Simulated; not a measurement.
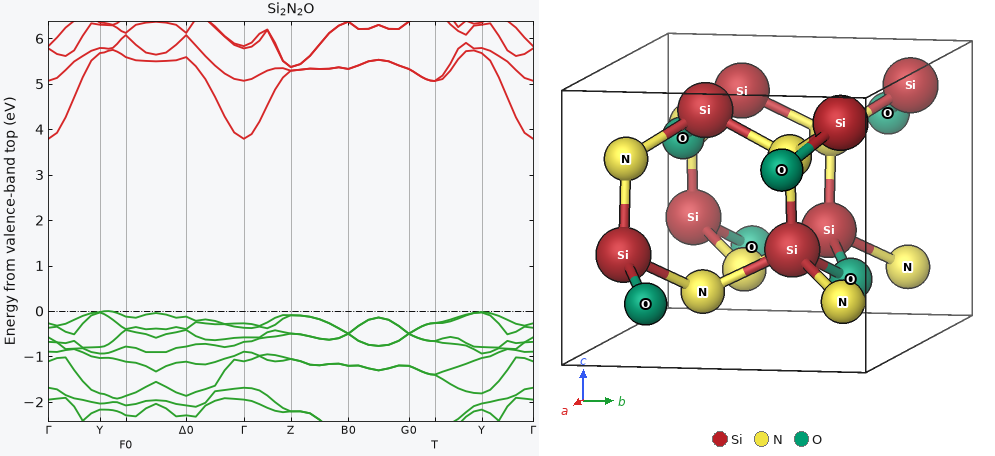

Simulated data, not a measurement (program: the program).

Band structure, beside the structure. Energies are counted from the top of the valence band. The path runs straight from each named point to the next. The path has few k points, so lines between them are rough.

This input was run:

```
crystal:
  lattice:
    - [4.553828, 2.806252, 0.0]
    - [4.553828, -2.806252, 0.0]
    - [0.0, 0.0, -4.989985]
  atoms:
    - { symbol: Si, position: [0.314, 0.028, 0.63] }
    - { symbol: Si, position: [0.686, 0.972, 0.13] }
    - { symbol: Si, position: [0.972, 0.686, 0.63] }
    - { symbol: Si, position: [0.028, 0.314, 0.13] }
    - { symbol: "N", position: [0.338, 0.052, 0.286] }
    - { symbol: "N", position: [0.662, 0.948, 0.786] }
    - { symbol: "N", position: [0.948, 0.662, 0.286] }
    - { symbol: "N", position: [0.052, 0.338, 0.786] }
    - { symbol: O, position: [0.276, 0.724, 0.77] }
    - { symbol: O, position: [0.724, 0.276, 0.27] }
  symmetry: { tolerance: 0.0003 }
kpoints:
  mp_grid: { grid: [6, 6, 5], shift: [0, 0, 0] }
  band_path:
    path:
      - [0.0, 0.0, 0.0]
      - [0.5, 0.5, 0.0]
      - [0.655062, 0.344938, 0.0]
      - [0.344938, -0.344938, 0.0]
      - [0.0, 0.0, 0.0]
      - [0.0, 0.0, -0.5]
      - [0.344938, -0.344938, -0.5]
      - [0.655062, 0.344938, -0.5]
      - [0.5, 0.5, -0.5]
      - [0.5, 0.5, 0.0]
      - [0.0, 0.0, 0.0]
    npoints: 6
magnetization:
  spin_polarized: false
scf:
  occupations: { method: fermi_dirac, width: 0.0127 }
  lower_state_search: "off"
  max_iter: 200
hamiltonian:
  pseudopotentials: { kind: paw }
  xc: pbe
basis:
  ecutwfc: 420
  fft_grid_basis: typed
output:
  forces: true
  stress: true
  eigenvalues: true
  bader: true
  populations: true
  elf: true
  write_potential: true
  volumetric_format: npy
  dos:
    e_range: [-12, 8]
    de: 0.05
    projected: { site_lists: { "N": ["N"], O: [O], Si: [Si] } }
checkpoint:
  read: saved_state
```

Q: Read off the fundamental gap and say whether it is direct.

A: A wide-gap semiconductor or insulator. The gap along this path is 3.79 eV and indirect, from the valence-band top between Y and F0 to the conduction-band bottom at Γ; the smallest direct gap is 4.06 eV, at Γ.

Q: What are the direct gaps at Z, G0 and B0?

A: The direct gaps are 5.38 eV at Z, 5.83 eV at G0 and 5.83 eV at B0.

Q: How much do the top valence band and the lowest conduction band disperse along the path?

A: The top valence band spans 0.5 eV and the lowest conduction band 2.0 eV.

The structure was built from a prototype or by substitution, so it need not be a known phase. The atoms aren't at rest in this cell (largest force 4.5 eV/Å), so the relaxed material can differ. The cell is at −21 GPa in this functional.

Run time: the run behind this (10 atoms in its input) took 2.4 min on one thread (processor not recorded). The program was a development build.
